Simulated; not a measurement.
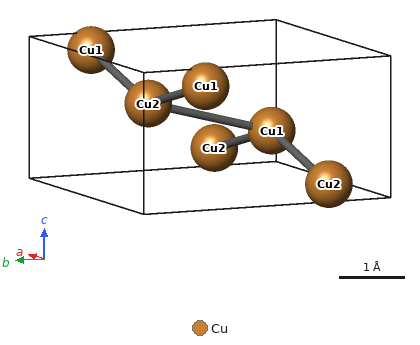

Fig. 1: The input geometry of run A (ball-and-stick view of the cell 2 times as large as that of the calculation, set on its symmetry axes, seen at an oblique angle; atoms are numbered from 1 in the order of the input). Near neighbours in the crystal (not all of them lie inside the picture): Cu has 6 Cu at 2.19 to 2.23 Å.

**Cu: a failed or faulty run and its cure**

System: Cu (2 atoms in the cell).
Method of run A: DFT, PBE, plane waves, PAW, Ueff = -5 eV on Cu d, no spin polarisation.

Some settings of this run were made unusual or wrong on purpose. Text and figures count atoms from 1; the logs count them from 0 in places.

### Input file, run A
```yaml
crystal:
  lattice:
    - [-2.1186789594, 2.1186789594, 1.1164305894]
    - [2.1186789594, -2.1186789594, 1.1164305894]
    - [2.1186789594, 2.1186789594, -1.1164305894]
  atoms:
    - { symbol: Cu, position: [-0.375, -0.125, -0.25] }
    - { symbol: Cu, position: [0.375, 0.125, 0.25] }
kpoints:
  mp_grid: { grid: [17, 17, 17] }
scf:
  occupations: { method: fermi_dirac, width: 0.05 }
  max_iter: 50
hamiltonian:
  xc: pbe
  pseudopotentials: { kind: paw }
  hubbard: { sites: [{ species: Cu, l: d, u_eff: -5.0 }] }
output:
  forces: true
  stress: true
relax:
  f_tol: 0.005
  max_steps: 30
  cell: { stress_tol: 0.15, fix: [volume] }
```

Launched with:
```bash
dft run input.yaml --threads 1 --pin off --max-ram 2048MiB --backend cpu --events-out ev --progress --plain --runs-dir out
```

Hardware: 1 thread of Intel Xeon (Granite Rapids), 64 GiB of memory available, shared host.

### Output, shortened to warnings, some set-up lines, iterations and results (run A)
```
Basis set: ecut = 420 eV, 411 PW (Γ), exchange–correlation on 48×48×48 points (8 copies of the dense FFT grid, shifted against one another)
Symmetry: 16 space group operations
k-points: 405 of 4913
Initial density: superposition of atomic densities (chi_scale 0.1, normalization cell)
[...]
SCF iter   1: F=—  HF=-13253.180530 eV  |F-HF|=—  |Δ(HF+E_count)|=         —  Δρ=3.82e-1  dr2=1.70e1  ethr=3.10e-3  ⟨swp⟩=5.4  Hψ=35249  notcnv=0
SCF iter   2: F=—  HF=-13251.638791 eV  |F-HF|=—  |Δ(HF+E_count)|=    1.54e0  Δρ=1.50e-1  dr2=1.52e0  ethr=3.10e-3  ⟨swp⟩=3.0  Hψ=26969  notcnv=0  defer=2
SCF iter   3: F=—  HF=-13250.090401 eV  |F-HF|=—  |Δ(HF+E_count)|=    1.55e0  Δρ=5.50e-2  dr2=4.56e-1  ethr=3.10e-3  ⟨swp⟩=3.0  Hψ=22919  notcnv=0  defer=11
SCF iter   4: F=—  HF=-13249.942907 eV  |F-HF|=—  |Δ(HF+E_count)|=   1.47e-1  Δρ=1.49e-2  dr2=1.36e-2  ethr=1.20e-3  ⟨swp⟩=2.0  Hψ=14337  notcnv=0  defer=11
SCF iter   5: F=—  HF=-13249.955648 eV  |F-HF|=—  |Δ(HF+E_count)|=   1.27e-2  Δρ=7.31e-3  dr2=4.32e-3  ethr=3.57e-5  ⟨swp⟩=2.0  Hψ=16205  notcnv=0  defer=10
[... 17 lines ...]
SCF iter   2: F=—  HF=-13249.958054 eV  |F-HF|=—  |Δ(HF+E_count)|=   5.23e-5  Δρ=1.96e-4  dr2=1.61e-7  ethr=1.68e-9  ⟨swp⟩=1.0  Hψ=9315  notcnv=0
SCF iter   3: F=—  HF=-13249.958071 eV  |F-HF|=—  |Δ(HF+E_count)|=   1.74e-5  Δρ=2.81e-5  dr2=8.26e-8  ethr=4.24e-10  ⟨swp⟩=2.1  Hψ=12930  notcnv=0
SCF iter   4: F=-13249.958071 eV  HF=-13249.958071 eV  |F-HF|=1.16e-10  |Δ(HF+E_count)|=   1.73e-8  Δρ=1.42e-6  dr2=1.43e-10  ethr=1.00e-12  ⟨swp⟩=4.3  Hψ=45868  notcnv=0
SCF 4 converged in 4 iterations: F = -13249.958071 eV  dr2 = 1.43e-10
relax step   4: F+E_penalty+E_count = -13249.95807099 eV  Δ(F+E_penalty+E_count) = -1.273e-6 eV  max|allowed force component| = 6.939e-18 eV/Å  Δτ_max = 0.0000 Å  P = +63.764 …
basis re-selected at this cell: Δ(F+E_penalty+E_count) = -1.273e-6 eV, ΔP = +0.001 GPa vs the last step (what re-selecting the basis moved, of the pressure what is left beyond the Pulay correction that the steps carried, after the strain that the cell walked since its last selection, with what the …
SCF converged after 4 iterations
Free energy (F): -13249.958071 eV
Harris-Foulkes:  -13249.958071 eV  (|F-HF|=1.16e-10)
Internal energy: -13249.949723 eV  (E = F + TS)
E sigma→0 (E₀):  -13249.953897 eV
Entropy (-TS):   -0.008348 eV (-4.174 meV/atom)
Fermi energy:    21.292176 eV
--- Per-component energies (eV) ---
  E_band       = -567.577141
  E_kinetic    = 604.889927
  E_local      = -7598.197311  (includes V_loc(G=0)·N_el)
  E_nonlocal   = 765.903459
  E_hartree    = 3364.437296
  E_xc         = -183.766246
  E_vxc        = -237.460597  (∫ρ·V_xc dr)
  E_hubbard    = -1.494186  (on-site DFT+U / exact-exchange correction)
  E_vhub       = 45.458280  (the Hubbard potential's part of the band-sum identity)
  E_paw        = -3311.519243  (= ΣΔE_a)
  E_vpaw       = -877.044831  (= ΣTr[D̂ρ^β])
  E_aug_tail   = 0.000669  (compensation charges beyond the density's cutoff)
  E_ewald      = -6890.204088
  E_smearing   = -0.008348  (= −TS)
  E_closure    = 0.000000  (closes the sum)
  Σ components = -13249.958071   (vs F -13249.958071, Δ=0.00e0)
--- Forces (eV/Å), atoms counted from 1 ---
  atom   1  Cu    -0.00000000     0.00000000     0.00000000
  atom   2  Cu     0.00000000     0.00000000     0.00000000
  max |Σ_I F_I| component: 4.16e-17 eV/Å
--- Stress (GPa, compression-positive) ---
       63.754813       0.000000       0.000000
        0.000000      63.754813      -0.000000
        0.000000       0.000000      63.782243
  P = ⅓ Tr σ = 63.7640 GPa (637.640 kbar)
Occupation matrices written to [file]
--- Relaxed structure (3 steps of the walk, 3 accepted, 1 SCFs on fresh bases) ---
  F+E_penalty+E_count = -13249.95807099 eV   max|allowed force component| = 6.939e-18 eV/Å   (the final SCF, on the basis selected at the relaxed cell)
  cell:  # Å, volume = 20.0457 Å³
    - [-2.114478179451389, 2.114478179451389, 1.120870964251258]
    - [2.114478179451389, -2.114478179451389, 1.120870964251258]
    - [2.114478179451389, 2.114478179451389, -1.120870964251258]
  atoms:
[...]
```

> What went wrong, and how is the input to be mended?

The input was spoiled on purpose: an enormous or negative U (`hamiltonian.hubbard`). Such a U lies far outside the physical range. The run converged all the same; its numbers are those of the faulty input and shouldn't be used.

A run of the same system that converges differs from this input as follows (lines with − go, lines with + come):
```diff
-  max_iter: 50
-  hubbard: { sites: [{ species: Cu, l: d, u_eff: -5.0 }] }
+  write_density: true
+  write_potential: true
+  elf: true
+  volumetric_format: npy
```

### Output, shortened to warnings, some set-up lines, iterations and results (run B)
```
Basis set: ecut = 420 eV, 411 PW (Γ), exchange–correlation on 48×48×48 points (8 copies of the dense FFT grid, shifted against one another)
Symmetry: 16 space group operations
k-points: 405 of 4913
Initial density: superposition of atomic densities (neutral atoms: chi_scale 0, normalization atom), corrected by the library's trained network
[...]
SCF iter   1: F=—  HF=-13248.762300 eV  |F-HF|=—  |Δ(HF+E_count)|=         —  Δρ=6.12e-3  dr2=4.31e-3  ethr=1.77e-3  ⟨swp⟩=5.8  Hψ=35968  notcnv=0
SCF iter   2: F=—  HF=-13248.762273 eV  |F-HF|=—  |Δ(HF+E_count)|=   2.69e-5  Δρ=2.49e-3  dr2=8.38e-4  ethr=1.13e-5  ⟨swp⟩=2.2  Hψ=17138  notcnv=0
SCF iter   3: F=—  HF=-13248.762185 eV  |F-HF|=—  |Δ(HF+E_count)|=   8.82e-5  Δρ=8.05e-4  dr2=8.52e-5  ethr=2.20e-6  ⟨swp⟩=1.0  Hψ=9302  notcnv=0
SCF iter   4: F=—  HF=-13248.762163 eV  |F-HF|=—  |Δ(HF+E_count)|=   2.26e-5  Δρ=6.53e-5  dr2=2.43e-7  ethr=2.24e-7  ⟨swp⟩=2.3  Hψ=12903  notcnv=0
SCF iter   5: F=-13248.762164 eV  HF=-13248.762164 eV  |F-HF|=5.80e-9  |Δ(HF+E_count)|=   1.06e-6  Δρ=8.52e-6  dr2=4.84e-9  ethr=6.41e-10  ⟨swp⟩=2.1  Hψ=17163  notcnv=0
[... 24 lines ...]
SCF iter   6: F=-13248.763566 eV  HF=-13248.763566 eV  |F-HF|=0.00e0  |Δ(HF+E_count)|=    0.00e0  Δρ=3.72e-9  dr2=1.26e-15  ethr=1.00e-12  ⟨swp⟩=1.0  Hψ=9315  notcnv=0
SCF iter   7: F=-13248.763566 eV  HF=-13248.763566 eV  |F-HF|=0.00e0  |Δ(HF+E_count)|=  1.82e-12  Δρ=1.38e-9  dr2=1.97e-16  ethr=1.00e-12  ⟨swp⟩=1.0  Hψ=9315  notcnv=0
SCF iter   8: F=-13248.763566 eV  HF=-13248.763566 eV  |F-HF|=0.00e0  |Δ(HF+E_count)|=    0.00e0  Δρ=3.21e-10  dr2=1.17e-17  ethr=1.00e-12  ⟨swp⟩=2.6  Hψ=28751  notcnv=0
SCF 4 converged in 8 iterations: F = -13248.763566 eV  dr2 = 1.17e-17
relax step   4: F+E_penalty+E_count = -13248.76356607 eV  Δ(F+E_penalty+E_count) = +4.122e-6 eV  max|allowed force component| = 3.469e-18 eV/Å  Δτ_max = 0.0000 Å  P = +61.881 …
basis re-selected at this cell: Δ(F+E_penalty+E_count) = +4.122e-6 eV, ΔP = +0.000 GPa vs the last step (what re-selecting the basis moved, of the pressure what is left beyond the Pulay correction that the steps carried, after the strain that the cell walked since its last selection, with what the …
SCF converged after 8 iterations
Free energy (F): -13248.763566 eV
Harris-Foulkes:  -13248.763566 eV  (|F-HF|=0.00e0)
Internal energy: -13248.758397 eV  (E = F + TS)
E sigma→0 (E₀):  -13248.760982 eV
Entropy (-TS):   -0.005169 eV (-2.584 meV/atom)
Fermi energy:    20.595447 eV
--- Per-component energies (eV) ---
  E_band       = -593.343031
  E_kinetic    = 607.504967
  E_local      = -7635.407336  (includes V_loc(G=0)·N_el)
  E_nonlocal   = 781.865987
  E_hartree    = 3395.712775
  E_xc         = -182.572691
  E_vxc        = -235.876881  (∫ρ·V_xc dr)
  E_paw        = -3325.518902  (= ΣΔE_a)
  E_vpaw       = -902.855988  (= ΣTr[D̂ρ^β])
  E_aug_tail   = 0.000670  (compensation charges beyond the density's cutoff)
  E_ewald      = -6890.343868
  E_smearing   = -0.005169  (= −TS)
  E_closure    = -0.000000  (closes the sum)
  Σ components = -13248.763566   (vs F -13248.763566, Δ=0.00e0)
--- Forces (eV/Å), atoms counted from 1 ---
  atom   1  Cu     0.00000000    -0.00000000     0.00000000
  atom   2  Cu     0.00000000    -0.00000000     0.00000000
  max |Σ_I F_I| component: 5.55e-17 eV/Å
--- Stress (GPa, compression-positive) ---
       61.865361       0.000000      -0.000000
        0.000000      61.865361       0.000000
        0.000000      -0.000000      61.912030
  P = ⅓ Tr σ = 61.8809 GPa (618.809 kbar)
--- Relaxed structure (3 steps of the walk, 3 accepted, 1 SCFs on fresh bases) ---
  F+E_penalty+E_count = -13248.76356607 eV   max|allowed force component| = 3.469e-18 eV/Å   (the final SCF, on the basis selected at the relaxed cell)
  cell:  # Å, volume = 20.0457 Å³
    - [-2.113140704334719, 2.113140704334719, 1.1222902842679225]
    - [2.113140704334719, -2.113140704334719, 1.1222902842679225]
    - [2.113140704334719, 2.113140704334719, -1.1222902842679225]
  atoms:
    - { symbol: Cu, position: [-0.37499999999999994, -0.12500000000000003, -0.24999999999999997] }
    - { symbol: Cu, position: [0.37499999999999994, 0.12500000000000003, 0.24999999999999997] }
```

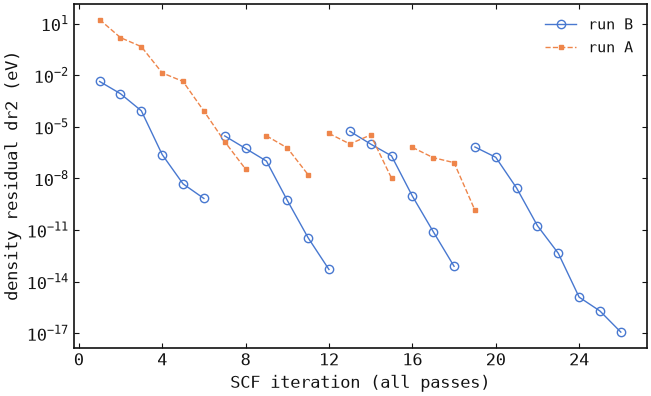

Fig. 2: Convergence of the two runs: density residual dr2 against the SCF iteration. A break in a curve parts two SCF passes. Run B takes 26 iterations in all, and run A takes 19.

### The two runs side by side

```tsv
quantity	run A	run B
outcome	converged	converged
free energy per atom (eV)	−6624.9790	−6624.3818
energy per atom, smearing taken to zero (eV)	−6624.9769	−6624.3805
pressure (GPa)	63.76	61.88
largest force (eV/Å)	0.000	0.000
SCF iterations	19	26
irreducible k-points	405	405
wall time (shared host)	33 s	21 s
```

The total energies belong to different models, so their difference says nothing on which is more stable or more accurate. The pressure goes from 63.76 to 61.88 GPa. The SCF takes 26 iterations over all geometry steps against 19. On the same kind of shared host run B took about 0.63 times as long. The two runs start from different initial densities, which also moves the count.

Notes on run B: The cell is under a pressure of 62 GPa at this level, so it is not at its volume of zero pressure.
